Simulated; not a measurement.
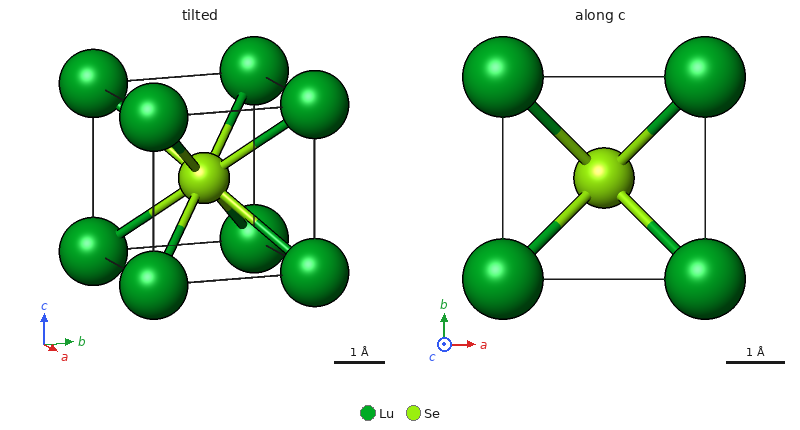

We look at a ball-and-stick model of the crystal slightly off an axis and along the c axis. The conventional unit cell is drawn as a box.

LuSe, caesium chloride (CsCl, B2) type, space group Pm-3m (No. 221), a = 3.489 Å, b = 3.489 Å, c = 3.489 Å, α = 90.00°, β = 90.00°, γ = 90.00°. The cell started as a structure type filled with these elements by a generator (whether the compound takes this form wasn't checked). Earlier steps of the study may have refined or changed the cell and positions. The program was used for an electronic-structure calculation on it.

This one geometry was computed with an electronic-structure code (DFT, plane waves, PAW) at five levels of theory: PBE, LDA, PBEsol, r2SCAN and PBE with spin-orbit coupling.

> Which level gives the highest pressure at this volume, and what does that say about its equilibrium volume?

Highest: PBE (-0.1 GPa) and PBE with spin-orbit coupling (-0.2 GPa), which points to the largest equilibrium volume. Lowest, with the smallest volume: LDA (-7.0 GPa). Levels within 0.5 GPa of each other can't be told apart.

> How does the band gap change with the level of theory?

All levels give a metal.

> Collect the results in a table.

| level | cutoff (eV) | k-mesh of the run's cell | gap (eV) | pressure (GPa) |
| --- | --- | --- | --- | --- |
| PBE | 420 | 10×10×10 | metal | -0.1 |
| LDA | 420 | 10×10×10 | metal | -7.0 |
| PBEsol | 420 | 10×10×10 | metal | -4.2 |
| r2SCAN | 500 | 10×10×10 | metal | -1.5 |
| PBE with spin-orbit coupling | 420 | 10×10×10 | metal | -0.2 |

Gaps are taken on the k-mesh, the band path or extra points of each run.

Wall times with 2 atoms in the input: PBEsol single point, 3 s; LDA single point, 3.5 s; r2SCAN single point, 8.5 s; PBE single point, 12 s; PBE single point with spin-orbit coupling, 28 s. They ran on 2 threads of Arm Neoverse V1. Launch command: `dft run input.yaml --threads 2 --pin off --max-ram 2662MiB --backend cpu --events-out ev --progress --plain --runs-dir out`. The times give a sense of scale, and aren't a controlled comparison. The hosts were shared with other jobs. The program was a development build.
